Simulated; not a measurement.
W (Fd-3m, No. 227): the end point of a relaxation with the program, DFT PBEsol, scalar-relativistic, plane waves, PAW; the starting structure was generated, so it need not be a known form of this composition.

```yaml
crystal:
  lattice:
    - [5.75582, 0.00000, 0.00000]
    - [0.00000, 5.75582, 0.00000]
    - [0.00000, 0.00000, 5.75582]
  atoms:
    - { symbol: W, position: [0.00000, 0.00000, 0.50000] }
    - { symbol: W, position: [0.25000, 0.75000, 0.25000] }
    - { symbol: W, position: [0.00000, 0.50000, 0.00000] }
    - { symbol: W, position: [0.25000, 0.25000, 0.75000] }
    - { symbol: W, position: [0.50000, 0.00000, 0.00000] }
    - { symbol: W, position: [0.75000, 0.75000, 0.75000] }
    - { symbol: W, position: [0.50000, 0.50000, 0.50000] }
    - { symbol: W, position: [0.75000, 0.25000, 0.25000] }
```

### What will an iDPC-like image along [001] show? Simulated as the projected potential of neutral atoms (B = 0.8 Å²) blurred by a 0.89 Å probe, the thin-sample limit of integrated differential phase contrast. The display is stretched by a gamma of 0.8; percentages refer to the linear signal. Shot noise and the speckle of an amorphous layer were added.

The columns repeat on a square net with a repeat of 2.03 Å (plane group p4mm). All columns are alike (W). The shortest distance between visible columns is 2.03 Å in projection. Along the beam the structure repeats every 5.76 Å (by the cell; the image doesn't show it).

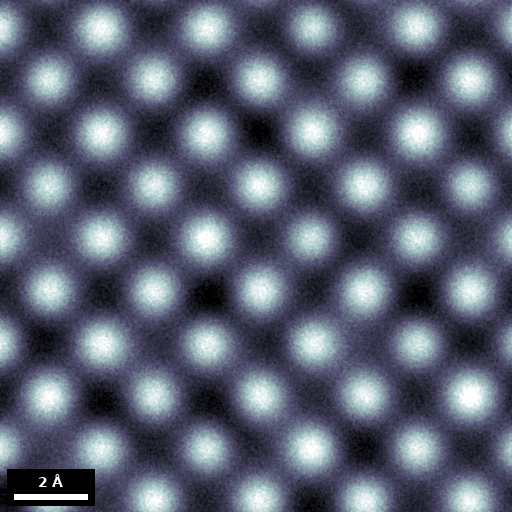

The simulated image.

Time and hardware: the PBEsol cell relaxation behind this (2 atoms in its input) took 28 s of wall time on one thread (processor not recorded). The program was a development build.
